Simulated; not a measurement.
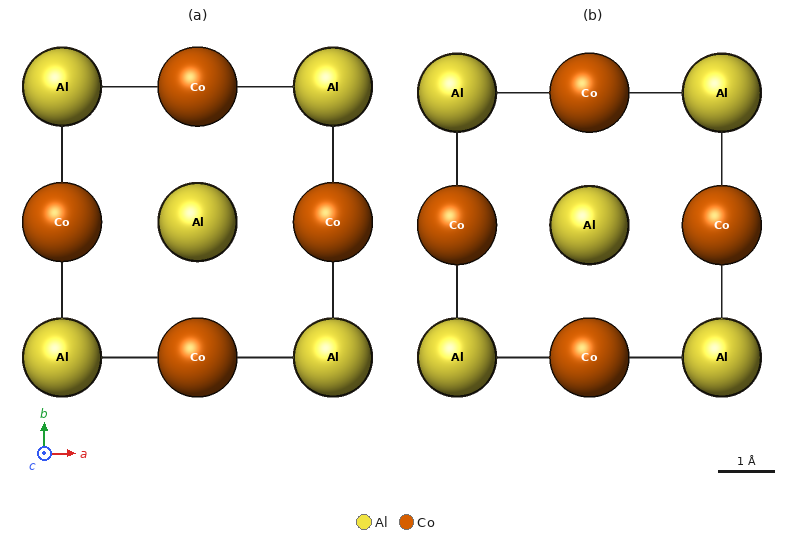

The structure of a crystal of AlCo (a generated structure, set up in Fm-3m) (coarse preliminary run) before (left) and after (right) a relaxation, at one scale.

The picture is a spheres-only view of the conventional cell (4 times the calculation's cell), seen along the c axis. Lengths and directions refer to the drawn axes.

Level of theory: DFT PBE, scalar-relativistic, plane waves, PAW.

The input:
```yaml
crystal:
  lattice:
    - [0.0, 2.4509592, 2.4509592]
    - [2.4509592, 0.0, 2.4509592]
    - [2.4509592, 2.4509592, 0.0]
  atoms:
    - { symbol: Al, position: [0.0, 0.0, 0.0] }
    - { symbol: Co, position: [0.5, 0.5, 0.5], spin: 3.0 }
basis:
  ecutwfc: 420
kpoints:
  mp_grid: { grid: [6, 6, 6] }
hamiltonian:
  xc: pbe
scf:
  occupations: { method: gaussian, width: 0.1 }
  lower_state_search: "off"
output:
  forces: true
  stress: true
  eigenvalues: true
  populations: true
magnetization:
  spin_polarized: true
relax:
  adjacent_minimum: "off"
  f_tol: 0.04
  max_steps: 70
  cell: { stress_tol: 0.4 }
```

Command:
```bash
dft run input.yaml --threads 1 --pin off --max-ram 2560MiB --backend cpu --events-out ev --progress --plain --runs-dir out
```

Q: Summarise the run.

A: No atom moves by more than 0.005 Å relative to the cell. The drawn cell changes as follows: a = b = c 4.902 → 4.792 Å (−2.2 %); the volume changes by −6.6 %. Among the contacts that change: Al1–Co2 2.451 → 2.396 Å. The space group stays Fm-3m (No. 225). After 3 accepted moves (4 points after the start) the energy has fallen by 45.1 meV per cell of the calculation. All forces vanish by symmetry, so only the cell relaxes. The pressure goes from −6.69 to −0.06 GPa. At 1 point the geometry stayed and the basis and grid were re-selected for the new cell (energy shift of 0.9 meV per cell of the calculation at most each time). The program noted that the starting moments weren't kept.

The PBE cell relaxation behind this (2 atoms in its input) took 6.1 s (wall time) on one thread of Arm Neoverse V2, with a peak memory of 0.28 GiB. The host was shared, so the time is rough. The program was a development build.
